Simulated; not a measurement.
CuB₉N₉: nudged elastic band (part 2 of 3)

CuB₉N₉ (slab, 19 atoms in the cell); DFT LDA, scalar-relativistic, plane waves, PAW, PAW set soft_1, spin-polarised; cutoff 420 eV, 2×2×1 k-mesh, Fermi–Dirac smearing of 0.05 eV, collinear spins. It belongs to a series of runs on one base structure; here: band between the two ends.

Geometry of the input (Å; fractional positions):
```
7.5300  0.0000  0.0000
-3.7650  6.5212  0.0000
0.0000  0.0000  12.0000
B  -0.0038  -0.0086  0.0822
N  0.2185  0.1023  0.0821
B  -0.0064  0.3237  0.0841
N  0.2186  0.4362  0.0832
B  -0.0038  0.6586  0.0822
N  0.2185  0.7699  0.0821
B  0.3299  -0.0082  0.0824
N  0.5520  0.1028  0.0825
B  0.3311  0.3237  0.0841
N  0.5525  0.4363  0.0821
B  0.3311  0.6612  0.0840
N  0.5524  0.7699  0.0821
B  0.6630  -0.0082  0.0824
N  0.8849  0.1023  0.0821
B  0.6630  0.3249  0.0824
N  0.8849  0.4363  0.0821
B  0.6634  0.6586  0.0822
N  0.8853  0.7695  0.0818
Cu 0.2176  0.4336  0.2514
```

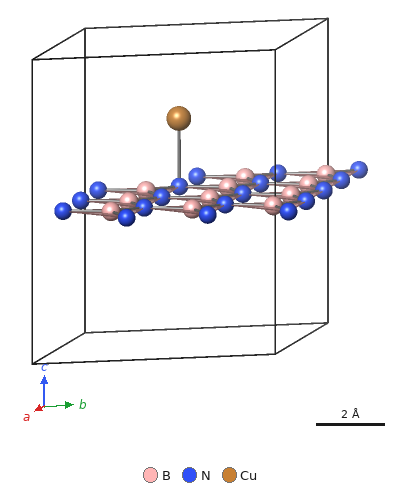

Figure 1. The input geometry (polyhedral view of the cell of the calculation, with the vacuum cut short, seen slightly off an axis; polyhedra are completed across the faces of the cell). An atom can appear more than once, as a periodic image.

## Output, continued
```
NEB image 2
preconditioner: auto → LDOS  [metal: Δε(μ)=0.025 eV  Ē_g=12.284 eV  σ=0.050 eV  W_gap=0.12  n_scr=96 (ndim 8)  ℏωp=12.3 eV  f_vac=0.608  D(μ)=10.65/eV (n_scr^D=54)]
spin=Collinear: LDOS preconditioning applied to the charge; magnetization (m = ρ↑ − ρ↓) channel mixes plain (no charge-response kernel on spin).
Mixer restart at iter 9: flushing history
spin-set hold released at iteration 9 (site moments contracting): the magnetisation degrees of freedom join the quasi-Newton model from the next iteration; the mixer history was flushed
Mixer restart at iter 16: flushing history
NEB image 3
preconditioner: auto → LDOS  [metal: Δε(μ)=0.015 eV  Ē_g=12.225 eV  σ=0.050 eV  W_gap=0.07  n_scr=96 (ndim 8)  ℏωp=12.3 eV  f_vac=0.607  D(μ)=10.14/eV (n_scr^D=54)]
spin=Collinear: LDOS preconditioning applied to the charge; magnetization (m = ρ↑ − ρ↓) channel mixes plain (no charge-response kernel on spin).
Mixer restart at iter 8: flushing history
spin-set hold released at iteration 8 (site moments contracting): the magnetisation degrees of freedom join the quasi-Newton model from the next iteration; the mixer history was flushed
Mixer restart at iter 15: flushing history
NEB image 4
preconditioner: auto → LDOS  [metal: Δε(μ)=0.030 eV  Ē_g=12.205 eV  σ=0.050 eV  W_gap=0.15  n_scr=96 (ndim 8)  ℏωp=12.3 eV  f_vac=0.607  D(μ)=11.21/eV (n_scr^D=66)]
spin=Collinear: LDOS preconditioning applied to the charge; magnetization (m = ρ↑ − ρ↓) channel mixes plain (no charge-response kernel on spin).
Mixer restart at iter 8: flushing history
spin-set hold released at iteration 8 (site moments contracting): the magnetisation degrees of freedom join the quasi-Newton model from the next iteration; the mixer history was flushed
Mixer restart at iter 16: flushing history
NEB image 5
preconditioner: auto → LDOS  [metal: Δε(μ)=0.015 eV  Ē_g=12.225 eV  σ=0.050 eV  W_gap=0.08  n_scr=96 (ndim 8)  ℏωp=12.3 eV  f_vac=0.607  D(μ)=10.22/eV (n_scr^D=54)]
spin=Collinear: LDOS preconditioning applied to the charge; magnetization (m = ρ↑ − ρ↓) channel mixes plain (no charge-response kernel on spin).
Mixer restart at iter 8: flushing history
spin-set hold released at iteration 8 (site moments contracting): the magnetisation degrees of freedom join the quasi-Newton model from the next iteration; the mixer history was flushed
Mixer restart at iter 15: flushing history
NEB image 6
preconditioner: auto → LDOS  [metal: Δε(μ)=0.004 eV  Ē_g=12.267 eV  σ=0.050 eV  W_gap=0.02  n_scr=96 (ndim 8)  ℏωp=12.3 eV  f_vac=0.608  D(μ)=10.47/eV (n_scr^D=54)]
spin=Collinear: LDOS preconditioning applied to the charge; magnetization (m = ρ↑ − ρ↓) channel mixes plain (no charge-response kernel on spin).
Mixer restart at iter 9: flushing history
spin-set hold released at iteration 9 (site moments contracting): the magnetisation degrees of freedom join the quasi-Newton model from the next iteration; the mixer history was flushed
Mixer restart at iter 16: flushing history
NEB image 7
preconditioner: auto → LDOS  [metal: Δε(μ)=0.020 eV  Ē_g=12.337 eV  σ=0.050 eV  W_gap=0.10  n_scr=96 (ndim 8)  ℏωp=12.3 eV  f_vac=0.610  D(μ)=12.90/eV (n_scr^D=84)]
spin=Collinear: LDOS preconditioning applied to the charge; magnetization (m = ρ↑ − ρ↓) channel mixes plain (no charge-response kernel on spin).
Mixer restart at iter 13: flushing history
spin-set hold released at iteration 13 (site moments contracting): the magnetisation degrees of freedom join the quasi-Newton model from the next iteration; the mixer history was flushed
Mixer restart at iter 19: flushing history
NEB iter   1: max|band force component| = 1.027e0 eV/Å  barrier→ = 0.2824 eV  barrier← = 0.2824 eV  Δτ_max = 0.0163 Å  (200 SCF iters)
  M     (μB):  +0.9985  +0.9977  +0.9970  +0.9965  +0.9964  +0.9965  +0.9969  +0.9977  +0.9985
  M_abs (μB):   1.0386   1.0387   1.0420   1.0484   1.0526   1.0489   1.0421   1.0385   1.0386
NEB image 1
Initial density: handed on by an earlier stage of this run
Starting moments: Σ|m| = 0.15 μB on 1 of 19 sites; this step starts from the density that it was given
Initial wavefunctions: those handed on with the density
preconditioner: auto → Resta (q_TF=auto, 1.998 Å⁻¹)  ε∞=2.2  [insulator: Δε(μ)=0.611 eV  Ē_g=12.994 eV  σ=0.050 eV  W_gap=1.00  n_scr=96 (ndim 8)  ℏωp=13.9 eV  f_vac=0.640  D(μ)=0.04/eV (n_scr^D=0)  ε∞_Penn≈2.2  vacuum switching on, ρ_ref=1.2e-2 e/Å³]
spin=Collinear: Resta preconditioning applied to the charge; magnetization (m = ρ↑ − ρ↓) channel mixes plain (no charge-response kernel on spin).
NEB image 2
preconditioner: auto → Resta (q_TF=auto, 1.998 Å⁻¹)  ε∞=2.2  [insulator: Δε(μ)=0.583 eV  Ē_g=12.913 eV  σ=0.050 eV  W_gap=0.99  n_scr=96 (ndim 8)  ℏωp=13.9 eV  f_vac=0.639  D(μ)=0.06/eV (n_scr^D=0)  ε∞_Penn≈2.2  vacuum switching on, ρ_ref=1.2e-2 e/Å³]
spin=Collinear: Resta preconditioning applied to the charge; magnetization (m = ρ↑ − ρ↓) channel mixes plain (no charge-response kernel on spin).
NEB image 3
preconditioner: auto → Resta (q_TF=auto, 1.998 Å⁻¹)  ε∞=2.2  [insulator: Δε(μ)=0.568 eV  Ē_g=12.864 eV  σ=0.050 eV  W_gap=0.99  n_scr=96 (ndim 8)  ℏωp=13.9 eV  f_vac=0.639  D(μ)=0.07/eV (n_scr^D=0)  ε∞_Penn≈2.2  vacuum switching on, ρ_ref=1.2e-2 e/Å³]
spin=Collinear: Resta preconditioning applied to the charge; magnetization (m = ρ↑ − ρ↓) channel mixes plain (no charge-response kernel on spin).
NEB image 4
preconditioner: auto → Resta (q_TF=auto, 1.998 Å⁻¹)  ε∞=2.2  [insulator: Δε(μ)=0.563 eV  Ē_g=12.846 eV  σ=0.050 eV  W_gap=0.99  n_scr=96 (ndim 8)  ℏωp=13.9 eV  f_vac=0.639  D(μ)=0.07/eV (n_scr^D=0)  ε∞_Penn≈2.2  vacuum switching on, ρ_ref=1.2e-2 e/Å³]
spin=Collinear: Resta preconditioning applied to the charge; magnetization (m = ρ↑ − ρ↓) channel mixes plain (no charge-response kernel on spin).
NEB image 5
preconditioner: auto → Resta (q_TF=auto, 1.998 Å⁻¹)  ε∞=2.2  [insulator: Δε(μ)=0.567 eV  Ē_g=12.862 eV  σ=0.050 eV  W_gap=0.99  n_scr=96 (ndim 8)  ℏωp=13.9 eV  f_vac=0.639  D(μ)=0.07/eV (n_scr^D=0)  ε∞_Penn≈2.2  vacuum switching on, ρ_ref=1.2e-2 e/Å³]
spin=Collinear: Resta preconditioning applied to the charge; magnetization (m = ρ↑ − ρ↓) channel mixes plain (no charge-response kernel on spin).
NEB image 6
preconditioner: auto → Resta (q_TF=auto, 1.998 Å⁻¹)  ε∞=2.2  [insulator: Δε(μ)=0.581 eV  Ē_g=12.911 eV  σ=0.050 eV  W_gap=0.99  n_scr=96 (ndim 8)  ℏωp=13.9 eV  f_vac=0.639  D(μ)=0.06/eV (n_scr^D=0)  ε∞_Penn≈2.2  vacuum switching on, ρ_ref=1.2e-2 e/Å³]
spin=Collinear: Resta preconditioning applied to the charge; magnetization (m = ρ↑ − ρ↓) channel mixes plain (no charge-response kernel on spin).
NEB image 7
preconditioner: auto → Resta (q_TF=auto, 1.998 Å⁻¹)  ε∞=2.2  [insulator: Δε(μ)=0.609 eV  Ē_g=12.992 eV  σ=0.050 eV  W_gap=1.00  n_scr=96 (ndim 8)  ℏωp=13.9 eV  f_vac=0.640  D(μ)=0.04/eV (n_scr^D=0)  ε∞_Penn≈2.2  vacuum switching on, ρ_ref=1.2e-2 e/Å³]
spin=Collinear: Resta preconditioning applied to the charge; magnetization (m = ρ↑ − ρ↓) channel mixes plain (no charge-response kernel on spin).
NEB iter   2: max|band force component| = 8.649e-1 eV/Å  barrier→ = 0.2585 eV  barrier← = 0.2585 eV  Δτ_max = 0.0281 Å  (61 SCF iters)
[... from here on the SCF iterations and repeated set-up lines of each step are left out, up to the last step ...]
NEB image 1
NEB image 2
NEB image 3
NEB image 4
NEB image 5
NEB image 6
NEB image 7
NEB iter   3: max|band force component| = 5.647e-1 eV/Å  barrier→ = 0.2323 eV  barrier← = 0.2323 eV  Δτ_max = 0.0347 Å  (63 SCF iters)
NEB image 1
NEB image 2
NEB image 3
NEB image 4
NEB image 5
NEB image 6
NEB image 7
NEB iter   4: max|band force component| = 5.038e-1 eV/Å  barrier→ = 0.2082 eV  barrier← = 0.2082 eV  Δτ_max = 0.0356 Å  (63 SCF iters)
NEB image 1
NEB image 2
NEB image 3
NEB image 4
NEB image 5
NEB image 6
NEB image 7
NEB iter   5: max|band force component| = 4.551e-1 eV/Å  barrier→ = 0.1960 eV  barrier← = 0.1960 eV  CI = image 4  Δτ_max = 0.0379 Å  (64 SCF iters)
NEB image 1
NEB image 2
NEB image 3
NEB image 4
NEB image 5
NEB image 6
NEB image 7
NEB iter   6: max|band force component| = 3.739e-1 eV/Å  barrier→ = 0.1840 eV  barrier← = 0.1840 eV  CI = image 4  Δτ_max = 0.0057 Å  (66 SCF iters)
NEB image 1
NEB image 2
NEB image 3
NEB image 4
NEB image 5
NEB image 6
NEB image 7
NEB iter   7: max|band force component| = 3.573e-1 eV/Å  barrier→ = 0.1756 eV  barrier← = 0.1756 eV  CI = image 4  Δτ_max = 0.0108 Å  (52 SCF iters)
NEB image 1
NEB image 2
NEB image 3
NEB image 4
NEB image 5
NEB image 6
NEB image 7
NEB iter   8: max|band force component| = 3.260e-1 eV/Å  barrier→ = 0.1654 eV  barrier← = 0.1654 eV  CI = image 4  Δτ_max = 0.0158 Å  (53 SCF iters)
NEB image 1
NEB image 2
NEB image 3
NEB image 4
NEB image 5
NEB image 6
NEB image 7
NEB iter   9: max|band force component| = 2.813e-1 eV/Å  barrier→ = 0.1575 eV  barrier← = 0.1575 eV  CI = image 4  Δτ_max = 0.0201 Å  (57 SCF iters)
NEB image 1
NEB image 2
NEB image 3
NEB image 4
NEB image 5
NEB image 6
NEB image 7
NEB iter  10: max|band force component| = 2.432e-1 eV/Å  barrier→ = 0.1537 eV  barrier← = 0.1537 eV  CI = image 4  Δτ_max = 0.0037 Å  (57 SCF iters)
  M     (μB):  +0.9985  +0.9983  +0.9976  +0.9964  +0.9956  +0.9963  +0.9976  +0.9983  +0.9985
  M_abs (μB):   1.0386   1.0357   1.0339   1.0404   1.0498   1.0415   1.0340   1.0353   1.0386
NEB image 1
preconditioner: auto → Resta (q_TF=auto, 1.998 Å⁻¹)  ε∞=2.1  [insulator: Δε(μ)=0.636 eV  Ē_g=13.088 eV  σ=0.050 eV  W_gap=1.00  n_scr=96 (ndim 8)  ℏωp=13.9 eV  f_vac=0.642  D(μ)=0.03/eV (n_scr^D=0)  ε∞_Penn≈2.1  vacuum switching on, ρ_ref=1.2e-2 e/Å³]
spin=Collinear: Resta preconditioning applied to the charge; magnetization (m = ρ↑ − ρ↓) channel mixes plain (no charge-response kernel on spin).
NEB image 2
preconditioner: auto → Resta (q_TF=auto, 1.998 Å⁻¹)  ε∞=2.1  [insulator: Δε(μ)=0.602 eV  Ē_g=13.037 eV  σ=0.050 eV  W_gap=0.99  n_scr=96 (ndim 8)  ℏωp=13.9 eV  f_vac=0.642  D(μ)=0.05/eV (n_scr^D=0)  ε∞_Penn≈2.1  vacuum switching on, ρ_ref=1.2e-2 e/Å³]
spin=Collinear: Resta preconditioning applied to the charge; magnetization (m = ρ↑ − ρ↓) channel mixes plain (no charge-response kernel on spin).
NEB image 3
preconditioner: auto → Resta (q_TF=auto, 1.998 Å⁻¹)  ε∞=2.2  [insulator: Δε(μ)=0.560 eV  Ē_g=12.964 eV  σ=0.050 eV  W_gap=0.99  n_scr=96 (ndim 8)  ℏωp=13.9 eV  f_vac=0.642  D(μ)=0.07/eV (n_scr^D=0)  ε∞_Penn≈2.2  vacuum switching on, ρ_ref=1.2e-2 e/Å³]
spin=Collinear: Resta preconditioning applied to the charge; magnetization (m = ρ↑ − ρ↓) channel mixes plain (no charge-response kernel on spin).
NEB image 4
preconditioner: auto → Resta (q_TF=auto, 1.998 Å⁻¹)  ε∞=2.2  [insulator: Δε(μ)=0.541 eV  Ē_g=12.927 eV  σ=0.050 eV  W_gap=0.99  n_scr=96 (ndim 8)  ℏωp=13.9 eV  f_vac=0.642  D(μ)=0.09/eV (n_scr^D=0)  ε∞_Penn≈2.2  vacuum switching on, ρ_ref=1.2e-2 e/Å³]
spin=Collinear: Resta preconditioning applied to the charge; magnetization (m = ρ↑ − ρ↓) channel mixes plain (no charge-response kernel on spin).
NEB image 5
preconditioner: auto → Resta (q_TF=auto, 1.998 Å⁻¹)  ε∞=2.2  [insulator: Δε(μ)=0.557 eV  Ē_g=12.959 eV  σ=0.050 eV  W_gap=0.99  n_scr=96 (ndim 8)  ℏωp=13.9 eV  f_vac=0.642  D(μ)=0.07/eV (n_scr^D=0)  ε∞_Penn≈2.2  vacuum switching on, ρ_ref=1.2e-2 e/Å³]
spin=Collinear: Resta preconditioning applied to the charge; magnetization (m = ρ↑ − ρ↓) channel mixes plain (no charge-response kernel on spin).
NEB image 6
preconditioner: auto → Resta (q_TF=auto, 1.998 Å⁻¹)  ε∞=2.1  [insulator: Δε(μ)=0.598 eV  Ē_g=13.032 eV  σ=0.050 eV  W_gap=0.99  n_scr=96 (ndim 8)  ℏωp=13.9 eV  f_vac=0.642  D(μ)=0.05/eV (n_scr^D=0)  ε∞_Penn≈2.1  vacuum switching on, ρ_ref=1.2e-2 e/Å³]
spin=Collinear: Resta preconditioning applied to the charge; magnetization (m = ρ↑ − ρ↓) channel mixes plain (no charge-response kernel on spin).
NEB image 7
preconditioner: auto → Resta (q_TF=auto, 1.998 Å⁻¹)  ε∞=2.1  [insulator: Δε(μ)=0.634 eV  Ē_g=13.086 eV  σ=0.050 eV  W_gap=1.00  n_scr=96 (ndim 8)  ℏωp=13.9 eV  f_vac=0.642  D(μ)=0.03/eV (n_scr^D=0)  ε∞_Penn≈2.1  vacuum switching on, ρ_ref=1.2e-2 e/Å³]
spin=Collinear: Resta preconditioning applied to the charge; magnetization (m = ρ↑ − ρ↓) channel mixes plain (no charge-response kernel on spin).
NEB iter  11: max|band force component| = 2.088e-1 eV/Å  barrier→ = 0.1515 eV  barrier← = 0.1515 eV  CI = image 4  Δτ_max = 0.0064 Å  (49 SCF iters)
  M     (μB):  +0.9985  +0.9983  +0.9977  +0.9964  +0.9956  +0.9962  +0.9976  +0.9983  +0.9985
  M_abs (μB):   1.0386   1.0357   1.0338   1.0402   1.0497   1.0413   1.0339   1.0353   1.0386
NEB image 1
preconditioner: auto → Resta (q_TF=auto, 1.998 Å⁻¹)  ε∞=2.1  [insulator: Δε(μ)=0.636 eV  Ē_g=13.089 eV  σ=0.050 eV  W_gap=1.00  n_scr=96 (ndim 8)  ℏωp=13.9 eV  f_vac=0.642  D(μ)=0.03/eV (n_scr^D=0)  ε∞_Penn≈2.1  vacuum switching on, ρ_ref=1.2e-2 e/Å³]
spin=Collinear: Resta preconditioning applied to the charge; magnetization (m = ρ↑ − ρ↓) channel mixes plain (no charge-response kernel on spin).
NEB image 2
preconditioner: auto → Resta (q_TF=auto, 1.998 Å⁻¹)  ε∞=2.1  [insulator: Δε(μ)=0.603 eV  Ē_g=13.040 eV  σ=0.050 eV  W_gap=0.99  n_scr=96 (ndim 8)  ℏωp=13.9 eV  f_vac=0.642  D(μ)=0.05/eV (n_scr^D=0)  ε∞_Penn≈2.1  vacuum switching on, ρ_ref=1.2e-2 e/Å³]
spin=Collinear: Resta preconditioning applied to the charge; magnetization (m = ρ↑ − ρ↓) channel mixes plain (no charge-response kernel on spin).
NEB image 3
preconditioner: auto → Resta (q_TF=auto, 1.998 Å⁻¹)  ε∞=2.2  [insulator: Δε(μ)=0.560 eV  Ē_g=12.967 eV  σ=0.050 eV  W_gap=0.99  n_scr=96 (ndim 8)  ℏωp=13.9 eV  f_vac=0.642  D(μ)=0.07/eV (n_scr^D=0)  ε∞_Penn≈2.2  vacuum switching on, ρ_ref=1.2e-2 e/Å³]
spin=Collinear: Resta preconditioning applied to the charge; magnetization (m = ρ↑ − ρ↓) channel mixes plain (no charge-response kernel on spin).
NEB image 4
preconditioner: auto → Resta (q_TF=auto, 1.998 Å⁻¹)  ε∞=2.2  [insulator: Δε(μ)=0.540 eV  Ē_g=12.929 eV  σ=0.050 eV  W_gap=0.99  n_scr=96 (ndim 8)  ℏωp=13.9 eV  f_vac=0.642  D(μ)=0.09/eV (n_scr^D=0)  ε∞_Penn≈2.2  vacuum switching on, ρ_ref=1.2e-2 e/Å³]
spin=Collinear: Resta preconditioning applied to the charge; magnetization (m = ρ↑ − ρ↓) channel mixes plain (no charge-response kernel on spin).
NEB image 5
preconditioner: auto → Resta (q_TF=auto, 1.998 Å⁻¹)  ε∞=2.2  [insulator: Δε(μ)=0.557 eV  Ē_g=12.962 eV  σ=0.050 eV  W_gap=0.99  n_scr=96 (ndim 8)  ℏωp=13.9 eV  f_vac=0.642  D(μ)=0.07/eV (n_scr^D=0)  ε∞_Penn≈2.2  vacuum switching on, ρ_ref=1.2e-2 e/Å³]
spin=Collinear: Resta preconditioning applied to the charge; magnetization (m = ρ↑ − ρ↓) channel mixes plain (no charge-response kernel on spin).
NEB image 6
preconditioner: auto → Resta (q_TF=auto, 1.998 Å⁻¹)  ε∞=2.1  [insulator: Δε(μ)=0.600 eV  Ē_g=13.034 eV  σ=0.050 eV  W_gap=0.99  n_scr=96 (ndim 8)  ℏωp=13.9 eV  f_vac=0.642  D(μ)=0.05/eV (n_scr^D=0)  ε∞_Penn≈2.1  vacuum switching on, ρ_ref=1.2e-2 e/Å³]
spin=Collinear: Resta preconditioning applied to the charge; magnetization (m = ρ↑ − ρ↓) channel mixes plain (no charge-response kernel on spin).
NEB image 7
preconditioner: auto → Resta (q_TF=auto, 1.998 Å⁻¹)  ε∞=2.1  [insulator: Δε(μ)=0.634 eV  Ē_g=13.087 eV  σ=0.050 eV  W_gap=1.00  n_scr=96 (ndim 8)  ℏωp=13.9 eV  f_vac=0.642  D(μ)=0.03/eV (n_scr^D=0)  ε∞_Penn≈2.1  vacuum switc
[...]
  atom   9  B     -0.01161459     0.00433962    -0.00769791
  atom  10  N      0.00561525     0.01545493     0.01291965
  atom  11  B      0.01984475     0.01386616    -0.00112121
  atom  12  N     -0.01915723    -0.01042990    -0.02561873
  atom  13  B     -0.00348690     0.01224258     0.01664545
  atom  14  N      0.00119497     0.00586074     0.00541909
  atom  15  B      0.00054538     0.00072114    -0.01586758
  atom  16  N     -0.00631413    -0.00257448     0.00910810
  atom  17  B      0.00853287    -0.00873038     0.01582290
  atom  18  N      0.00493526    -0.00083433     0.00439289
  atom  19  Cu    -0.01793368    -0.02067094    -0.04447029
  max |Σ_I F_I| component: 2.68e-3 eV/Å
--- Band table (eV; the first three rows and the last of 8) ---
  k-point 0 ↑: bands = ["-111.3540", "-69.3678", "-69.1580", "-69.1300", "-20.5197", "-18.6769", "-18.6506", "-18.5475", "-18.5433", "-18.5174", "-18.5145", "-16.8374", "-16.8161", "-11.0437", "-11.0120", "-10.2466", "-10.1642", "-9.9655", "-9.9457", "-9.9088", "-9.8892", "-9.8696", "-9.8627", "-8.5020", "-6.7291", "-6.7161", "-6.7084", "-6.6715", "-6.6662", "-6.6533", "-6.1871", "-5.9656", "-5.7813", "-5.6877", "-5.6402", "-5.6308", "-4.4526", "-4.4421", "-3.3102", "-3.1806", "-2.7668", "-2.4971", "-2.4683", "-2.3455", "-2.1727", "-1.0126", "1.3098", "1.4763", "2.3320", "2.7696", "2.9845", "3.1125", "3.6754", "3.8176", "3.8794", "3.9106", "3.9614", "4.0619", "4.2239", "4.9514", "4.9669", "5.0978", "5.3193", "6.0931", "6.1474"]
```

The LDA path search behind this (19 atoms in its input) took 50 min (wall time) on 2 threads of Arm Neoverse N1, with a peak memory of 2.4 GiB. Launch command: `dft run input.yaml --threads 2 --pin off --max-ram 5120MiB --backend cpu --events-out ev --progress --plain --runs-dir out`. The host was shared, so the time is rough. The program was a development build.
